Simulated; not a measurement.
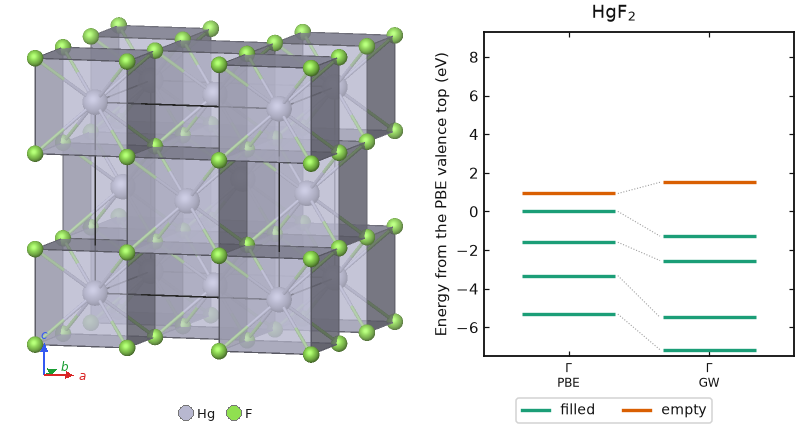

Kohn-Sham (PBE) and quasiparticle levels side by side at points of the k mesh; filled and empty levels have different colours. The structure is drawn too.

Structure: HgF2, space group Fm-3m, 3 atoms in the cell.

Method: G0W0@PBE, plasmon-pole screening, hard PAW set made for 700 eV, no spin polarisation, 4×4×4 k mesh, 700 eV cutoff (unnamed-code-dev).

Question: By how much does GW open the gap?

Answer: The gap on the mesh goes from 0.93 eV in PBE to 2.79 eV, an opening of 1.86 eV.

Question: How is the correction shared between the two band edges?

Answer: The valence top moves by −1.28 eV and the conduction bottom by +0.58 eV.

These values hold for 268 empty bands and a screening cutoff of 200 eV on this mesh, not for the basis limit. Spin-orbit coupling is left out, which matters for Hg.
